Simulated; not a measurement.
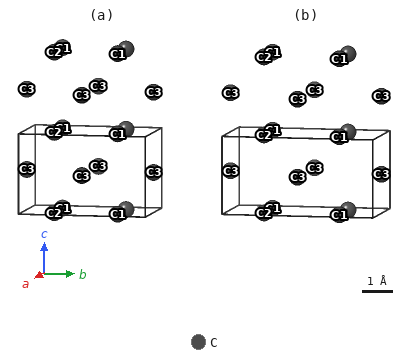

The structure of a crystal of C (a generated structure, set up in Cmmm) (coarse preliminary run) before (left) and after (right) a relaxation, at one scale.

Style: ball-and-stick. Shown: the conventional cell (2 times the calculation's cell), repeated 1 × 1 × 2 with one cell outlined, slightly off an axis. Lengths and directions refer to the drawn axes.

Theory: DFT PBE, scalar-relativistic, plane waves, PAW.

Input
```yaml
crystal:
  lattice:
    - [1.37220684, -2.17504575, 0.0]
    - [1.37220684, 2.17504575, 0.0]
    - [0.0, 0.0, 2.71454052]
  atoms:
    - { symbol: C, position: [0.0, 0.5, 0.0] }
    - { symbol: C, position: [0.5, 0.0, 0.0] }
    - { symbol: C, position: [0.5, 0.5, 0.5] }
basis:
  ecutwfc: 420
kpoints:
  mp_grid: { grid: [8, 8, 6] }
hamiltonian:
  xc: pbe
scf:
  occupations: { method: gaussian, width: 0.1 }
  lower_state_search: "off"
output:
  forces: true
  stress: true
  eigenvalues: true
relax:
  adjacent_minimum: "off"
  f_tol: 0.04
  max_steps: 70
  cell: { stress_tol: 0.4 }
```

Run as
```bash
dft run input.yaml --threads 1 --pin off --max-ram 2560MiB --backend cpu --events-out ev --progress --plain --runs-dir out
```

Q: Describe what moved and what it gained.

A: The atoms keep their places relative to the cell (all moves are under 0.005 Å). Cell: a 2.744 → 2.817 Å (+2.6 %), b 4.350 → 5.178 Å (+19.0 %), c 2.715 → 2.639 Å (−2.8 %). Volume +18.8 %. Some distances before and after: C1–C2 1.372 → 1.408 Å. The space group stays Cmmm (No. 65). Over 8 accepted moves (10 points after the start) the energy falls by 364 meV per atom. All forces vanish by symmetry, so only the cell relaxes. The pressure goes from 63.59 to 0.02 GPa. The SCF was repeated twice at an unchanged geometry on a basis and grid sized afresh for the cell, which shifted the energy by 20.4 meV per atom at most. The run took 28 s on 1 thread of Intel(R) Xeon(R) Processor @ 2.50GHz (Skylake/Cascade Lake) (shared host), peak memory 0.31 GiB.

Limits of the set-up: the k-point mesh may be coarse for a cell with partly filled bands; without a dispersion correction the spacing of layers or molecules that only dispersion holds together is unreliable.
